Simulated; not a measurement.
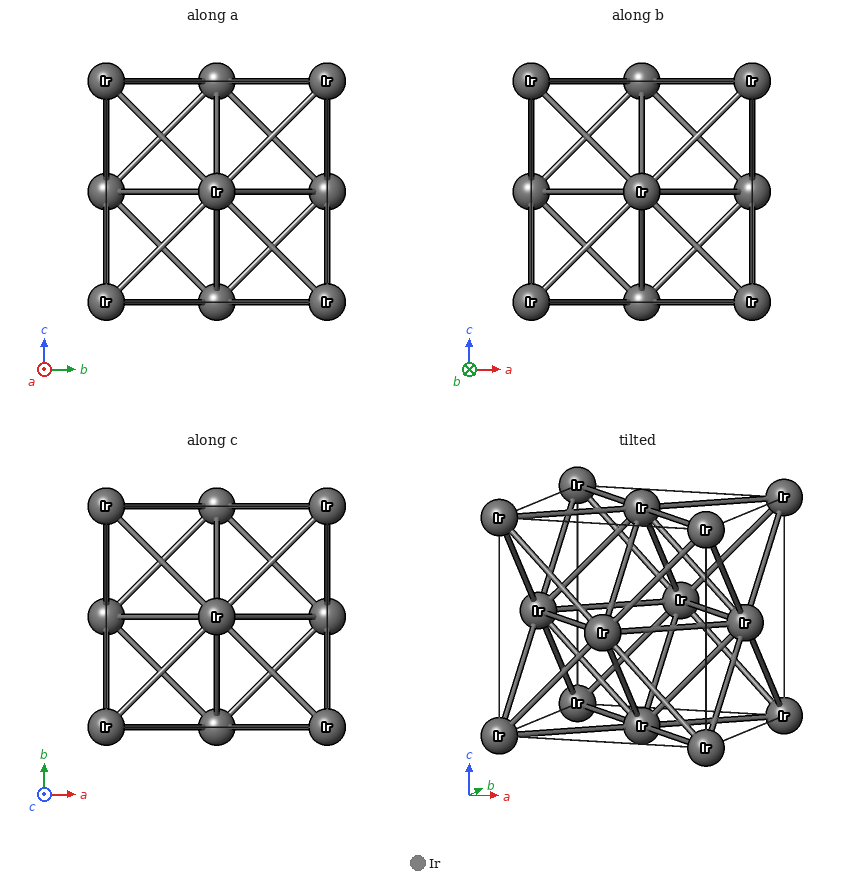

Ball-and-stick representation of a periodic structure, projected along the a axis, along the b axis, along the c axis and slightly off an axis. One conventional unit cell is framed, with atoms on its boundary repeated.

Lattice parameters: a = 3.830 Å, b = 3.830 Å, c = 3.830 Å, α = 90.00°, β = 90.00°, γ = 90.00°. Put a along x and b in the xy plane.

**Put the structure into a POSCAR file.**

```
Ir
1.0
     3.830    0.000    0.000
     0.000    3.830    0.000
     0.000    0.000    3.830
Ir
4
Direct
  0.0000 0.0000 0.0000
  0.0000 0.5000 0.5000
  0.5000 0.0000 0.5000
  0.5000 0.5000 0.0000
```

The initial geometry was the standard structure of this element. The cell was then set to another volume. A calculation with the program used it as input.

Run time: the PBEsol single point behind this took 0.42 s (wall time) on 4 threads (processor not recorded). The program was a development build.
